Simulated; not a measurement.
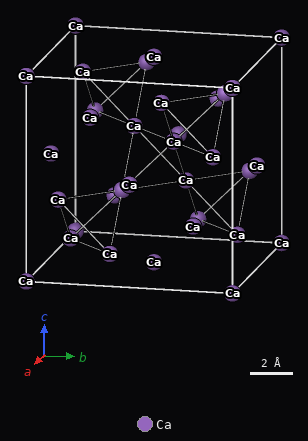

Phonons of crystalline Ca (a generated structure), at the zone centre. The picture is a ball-and-stick view of the conventional cell (4 times the calculation's cell), seen slightly off an axis. Lengths and directions refer to the drawn axes.

Theory: DFT PBE, scalar-relativistic, plane waves, PAW.

Input
```yaml
crystal:
  lattice:
    - [-3.6067866315, 3.6067866315, 5.1006052486]
    - [3.6067866315, -3.6067866315, 5.1006052486]
    - [3.6067866315, 3.6067866315, -5.1006052486]
  atoms:
    - { symbol: Ca, position: [0.0, 0.0, 0.0] }
    - { symbol: Ca, position: [0.75, 0.25, 0.5] }
    - { symbol: Ca, position: [0.375, 0.625, 0.75] }
    - { symbol: Ca, position: [0.375, 0.125, 0.75] }
    - { symbol: Ca, position: [0.375, 0.625, 0.25] }
    - { symbol: Ca, position: [0.875, 0.625, 0.25] }
basis:
  ecutwfc: 420
kpoints:
  mp_grid: { grid: [8, 8, 8] }
hamiltonian:
  xc: pbe
scf:
  occupations: { method: fermi_dirac, width: 0.15 }
output:
  eigenvalues: true
phonons:
  method: dfpt
  eigenvectors: true
```

Run as
```bash
dft run input.yaml --threads 1 --pin off --max-ram 2560MiB --backend cpu --events-out ev --progress --plain --runs-dir out
```

The frequencies depend somewhat on the k-mesh and the smearing.

> Give the spectrum at this point.

The calculation's cell holds 6 atoms, so there are 15 optical modes, in 6 levels. The optical modes span T₂u + T₂g + 2T₁u + E_u + A₂u. No level is unstable.

| level | symmetry | frequency (cm⁻¹) | activity |
| --- | --- | --- | --- |
| 1 | T₂u | 17 | silent |
| 2 | T₂g | 87 | Raman-active |
| 3 | T₁u | 93 | infrared-active |
| 4 | E_u | 131 | silent |
| 5 | T₁u | 171 | infrared-active |
| 6 | A₂u | 226 | silent |

In this calculation the crystal has no gap, so free carriers would screen its infrared response.

The modes drawn as arrows (one member of each degenerate set):

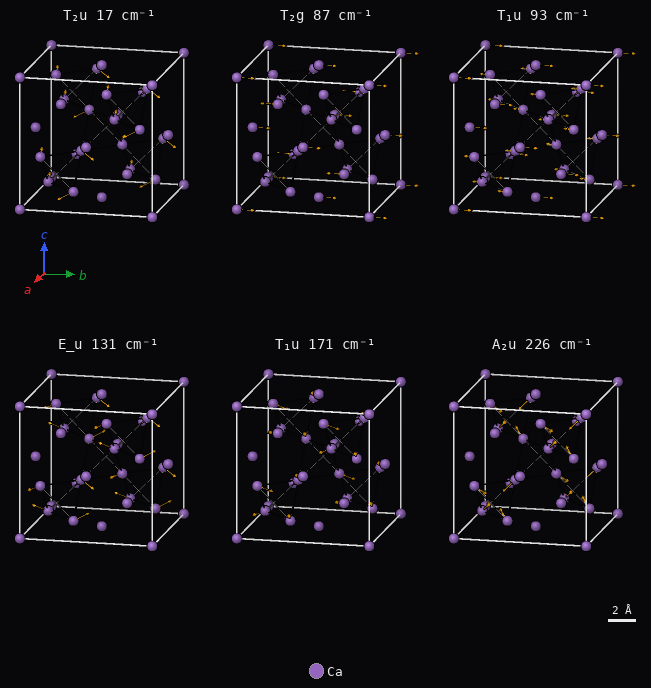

Timing: the PBE phonon run behind this took 43 min (wall time) on one thread of Arm Neoverse V1, with a peak memory of 2.2 GiB. The host was shared, so the time is rough. The program was a development build.
